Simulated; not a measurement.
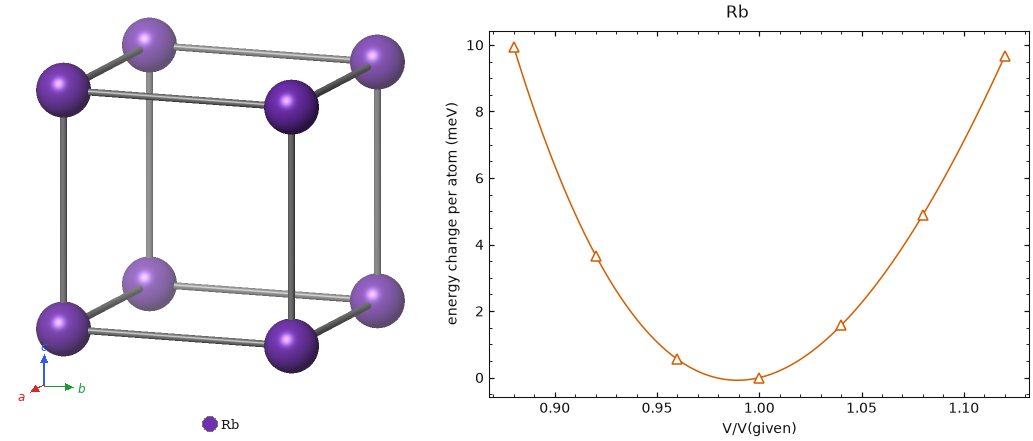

The picture above shows the energy change per atom against V/V(given) for Rb, space group Pm-3m (No. 221). The conventional cell is drawn beside the plot.

Structure:
```yaml
crystal:
  lattice:
    - [4.54801, 0.00000, 0.00000]
    - [0.00000, 4.54801, 0.00000]
    - [0.00000, 0.00000, 4.54801]
  atoms:
    - { symbol: Rb, position: [0.00000, 0.00000, 0.00000] }
```

Computed with an electronic-structure code: plane-wave DFT, scalar-relativistic PAW made under PBE with cores redone for the functional, no dispersion; the given relaxed cell is scaled uniformly, energy at zero smearing counts from the unscaled cell, pressure at the given Fermi-Dirac smearing is positive in compression. Level: PBEsol, no spin polarisation.

wave cutoff 420 eV; smearing width 0.1 eV; k mesh 8×8×8.

V(given) is 94.07 Å³/atom.

> Give the fitted equation-of-state parameters.

A third-order Birch–Murnaghan fit gives V0 = 93.07 Å³/atom, B0 = 2.34 GPa and B′ = 3.8.

Timing: 7 timed runs behind this (PBEsol equation of state) took 0.73 to 1.1 s of wall time each (median 0.78 s), on 2 threads of Arm Neoverse V2. The hosts were shared with other jobs. The program was a development build.
